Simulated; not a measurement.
System: As (space group Fm-3m).

Method: plane-wave DFT, scalar-relativistic PAW made under PBE with cores redone for the functional, no dispersion; the given relaxed cell is scaled uniformly, energy at zero smearing counts from the unscaled cell, pressure at the given Fermi-Dirac smearing is positive in compression. All runs: no spin polarisation.

wave cutoff 420 eV; smearing width 0.1 eV.

Settings that differ: BLYP: k mesh 14×14×14; PBEsol: k mesh 15×15×15; LDA: k mesh 15×15×15; V(given) differs: BLYP 21.44 Å³/atom, PBEsol 18.44 Å³/atom, LDA 18.15 Å³/atom.

Predict the pressure against V/V(given), with one curve for each functional. The cases: BLYP; PBEsol; LDA.

The fitted equilibrium volumes, smallest first, are LDA 18.15, PBEsol 18.45, BLYP 21.42 Å³/atom. The fitted bulk moduli, smallest first, are BLYP 59.6, PBEsol 91.5, LDA 95.0 GPa. For BLYP, the pressure falls from 9.91 GPa at V/V(given) 0.88 to −5.33 GPa at 1.12, and changes sign near 1.00. For PBEsol, the pressure falls from 15.10 GPa at V/V(given) 0.88 to −8.16 GPa at 1.12, and changes sign near 1.00. For LDA, the pressure falls from 15.66 GPa at V/V(given) 0.88 to −8.48 GPa at 1.12, and changes sign near 1.00.

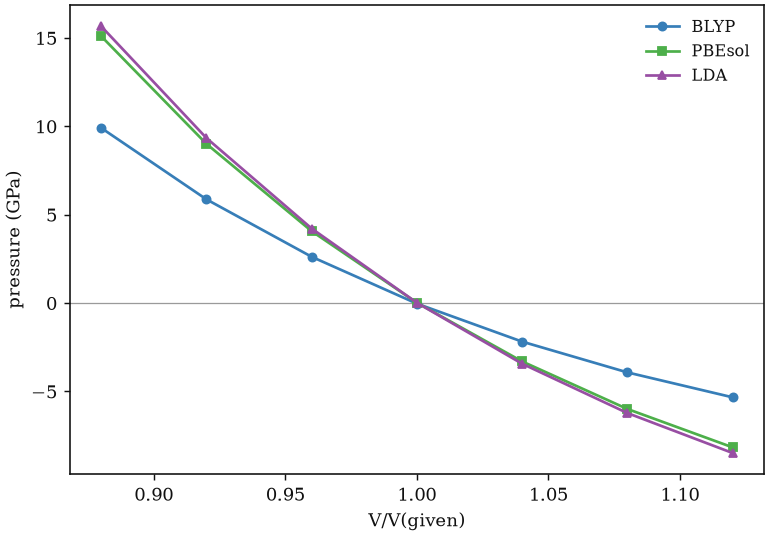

Timing: 21 timed runs behind this took 0.47 to 1.2 s of wall time each (median 0.84 s), on 2 threads of Arm Neoverse V1 (where recorded). For example: PBEsol equation of state (7 runs), 0.47 to 0.76 s each; BLYP equation of state (7 runs), 0.76 to 1.2 s each. This isn't a like-for-like benchmark. Some hosts were shared with other jobs. The program was a development build.
